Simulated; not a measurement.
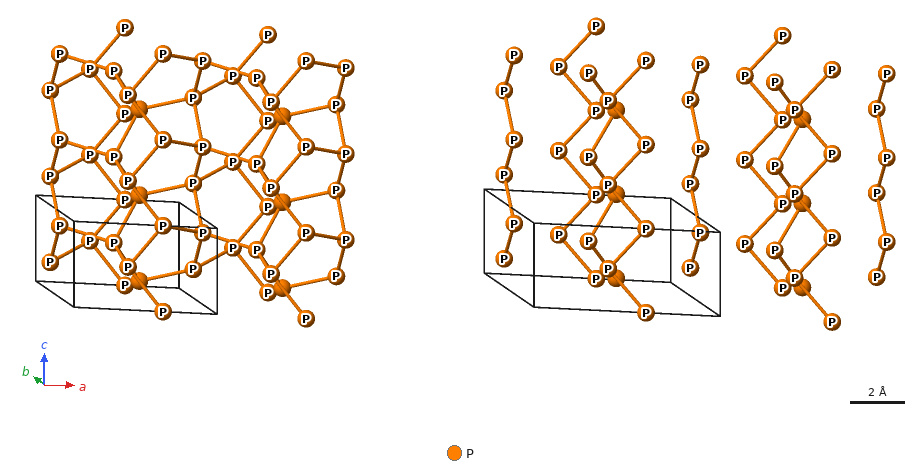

Two geometries of solid P (a generated structure, set up in P6_122) (coarse preliminary run), drawn at one scale. One is the start of a relaxation, the other its converged end. Style: ball-and-stick. Shown: the cell of the calculation, repeated 2 × 1 × 3 with one cell outlined, slightly off an axis.

These are results of DFT PBE, scalar-relativistic, plane waves, PAW, not measurements. Settings: plane-wave cutoff 420 eV; k-point mesh 6 × 6 × 6; occupations gaussian; smearing width 0.1 eV; no spin polarisation; cell and atoms relaxed; force threshold 0.04 eV/Å; at most 70 steps.

### Which of the two is the end point?

The right one is the relaxed one. The largest moves relative to the cell, 0.15 Å, are those of P atoms. The drawn cell changes as follows: a = b 5.533 → 7.203 Å (+30.2 %), c 3.263 → 3.194 Å (−2.1 %); the volume changes by +65.9 %. Among the contacts that change: P–P 2.158 → 2.922 Å, P–P 2.122 → 2.162 Å. Near contacts open: P–P (2.16 → 2.92 Å). Bond angles that change, for instance: P–P–P 100.5° → 95.2°. The space group stays P6_122 (No. 178). Over 11 accepted moves (14 points after the start) the energy falls by 3.437 eV per cell of the calculation. Largest force component: 1.2 eV/Å at the start, 0.033 eV/Å at the end. The pressure goes from 27.23 to 0.18 GPa. The line search rejected the trial step at point 7 of the run, counted from 0. The SCF was repeated twice at an unchanged geometry on a basis and grid sized afresh for the cell, which shifted the energy by 0.290 eV per cell of the calculation at most.

The PBE cell relaxation behind this (6 atoms in its input) needed 2 min of wall time on one thread of Arm Neoverse V1, with a peak memory of 0.37 GiB. Launch command: `dft run input.yaml --threads 1 --pin off --max-ram 2560MiB --backend cpu --events-out ev --progress --plain --runs-dir out`. The host was shared, so the time is rough. The program was a development build.
